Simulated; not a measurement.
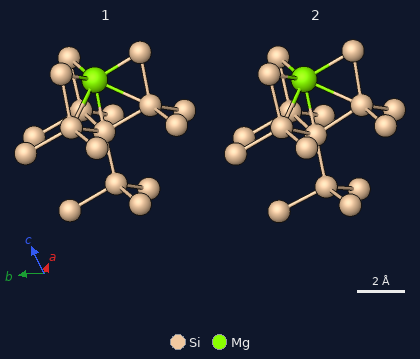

Two geometries of a defect cell of composition Si128Mg (cell charge −1), drawn at one scale. One is the start of a relaxation, the other its converged end. A ball-and-stick model of the atoms within 4.2 Å of the atom that moves most (axes of the cell of the calculation (origin shifted)), seen from a free direction.

All numbers below come from an electronic-structure code, DFT, PBEsol, PAW, plane waves. (plane-wave cutoff 420 eV; k-point mesh 1 × 1 × 1; mesh shifted by (0.25, 0.25, 0.25); collinear spin; atoms relaxed in a fixed cell; force threshold 0.03 eV/Å; at most 80 steps)

Question: Which one is relaxed?

Answer: Structure 2 is the relaxed one. Over 4 geometry steps the energy falls by 1.546 eV per cell of the calculation. The largest force component goes from 1.4 to 0.027 eV/Å. A Si atom moves most: 0.15 Å roughly along [2 0 −3]. By element the largest moves are Si 0.15 Å, Mg 0.04 Å. The cell stays as it was. Near-neighbour distances that change, for instance: Mg–Si 2.319 → 2.496 Å, Mg–Si 2.342 → 2.498 Å, Mg–Si 2.393 → 2.500 Å, Mg–Si 2.651 → 2.742 Å. Bond angles that change, for instance: Si–Si–Si 108.7° → 114.9°, Si–Si–Si 110.2° → 114.9°, Si–Si–Si 112.0° → 107.7°. Cost: 7.9 s on 1 × NVIDIA GB200 with 8 threads of Arm Neoverse-V2, peak memory 2.4 GiB.

Limits of the set-up: the cell is charged, on a uniform background, and energies carry no finite-size correction.
